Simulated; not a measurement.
Start from this file.

```
CELL_PARAMETERS angstrom
5.89540 0.00000 0.00000
0.00000 3.54927 0.00000
0.00000 0.00000 6.38176
ATOMIC_POSITIONS crystal
Ge 0.81299 0.75000 0.57621
Ge 0.18701 0.25000 0.42379
Ge 0.68701 0.25000 0.07621
Ge 0.31299 0.75000 0.92379
Pd 0.99633 0.75000 0.19095
Pd 0.00367 0.25000 0.80905
Pd 0.50367 0.25000 0.69095
Pd 0.49633 0.75000 0.30905
```

Work out the structure from the coordinates.

It has the composition GePd. The structure has Pnma (No. 62) symmetry and a primitive orthorhombic lattice. Atoms per cell: 8 (4 Ge, 4 Pd). Each Ge is bonded to six Pd at 2.53 to 2.69 Å. The coordination shell of Pd holds six Ge at 2.53 to 2.69 Å. Some metal-metal contacts may not be counted. The bonds build a three-dimensional framework.

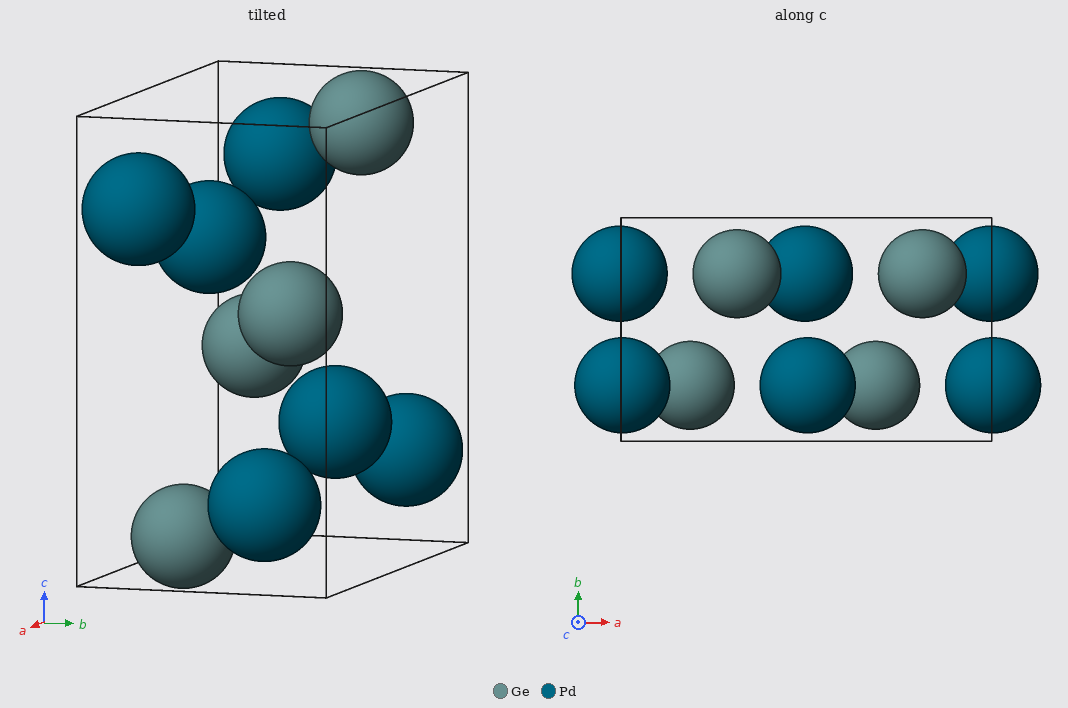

An orthographic spheres-only view of the structure, slightly off an axis and along the c axis. The frame is the conventional unit cell; atoms at its boundary are shown with their periodic copies.

The structure comes from a structure as deposited in the Crystallography Open Database. The cell was then strained or its atoms displaced on purpose. The atoms were relaxed in a fixed cell with the program, DFT, PBE, plane-wave PAW, scalar-relativistic.

Cost: the run behind this (8 atoms in its input) needed 4.3 min on one thread of Intel Xeon Platinum 8488C (Sapphire Rapids), with a peak memory of 1.6 GiB. Command: `dft run input.yaml --threads 1 --pin off --max-ram 3072MiB --backend cpu --events-out ev --progress --plain --runs-dir out`. The host was shared, and the program was a development build.
